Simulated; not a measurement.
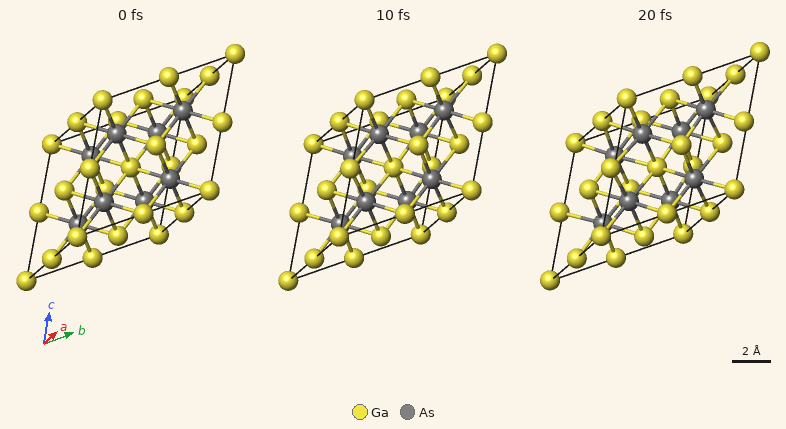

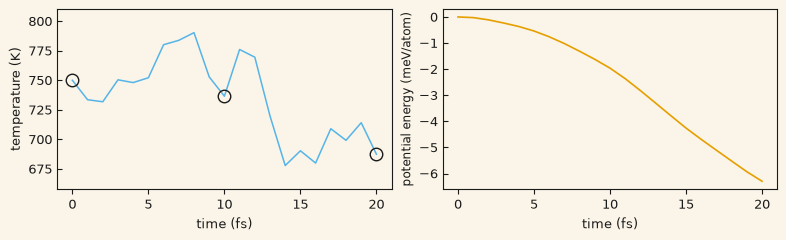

Molecular dynamics of a 16-atom cell of GaAs (built on the rocksalt type), 20 fs long. Frames and the history of the run. Style: ball-and-stick. Shown: the reduced simulation cell, from a free direction. Bonds to atoms that aren't drawn are left out. Lengths and directions refer to the drawn axes.

Computed with DFT, PBEsol, plane waves, PAW. Settings: plane-wave cutoff 420 eV; k-point mesh 2 × 2 × 2; Fermi-Dirac smearing 0.069 eV; Langevin thermostat and barostat (NPT); set temperature 800 K; time step 1 fs.

> What do the frames and curves show?

Root-mean-square distances from the starting positions over the second half, with the common drift of all atoms taken out: Ga 0.08 Å, As 0.07 Å. The run lasts only 20 fs, too short to tell vibration from diffusion. Over the second half the temperature averages 714 K (spread ±32 K). The potential energy in the second half lies on average 4.2 meV per atom below the first frame. The mean pressure there is 1.2 GPa. The volume ends +1.6 % from the start. The conserved quantity stays between −0.0074 and 0 meV per atom of its start. A straight-line fit has a slope that amounts to −0.0076 meV per atom over 20 fs (under 0.1 % of the mean kinetic energy), and the ripple about it is under 0.1 % of the kinetic energy's fluctuation. With a drift under 2 % and a ripple under 7 %, the integration is accurate.

Limits of the set-up: the k-point mesh may be coarse for a cell with partly filled bands.

Timing: the PBEsol dynamics run behind this (16 atoms in its input) needed 2.9 min of wall time on 4 threads of Arm Neoverse N1, with a peak memory of 1.5 GiB. The command was `dft run input.yaml --threads 4 --pin off --max-ram 3686MiB --backend cpu --events-out ev --progress --plain --runs-dir out`. The host was shared, and the program was a development build.
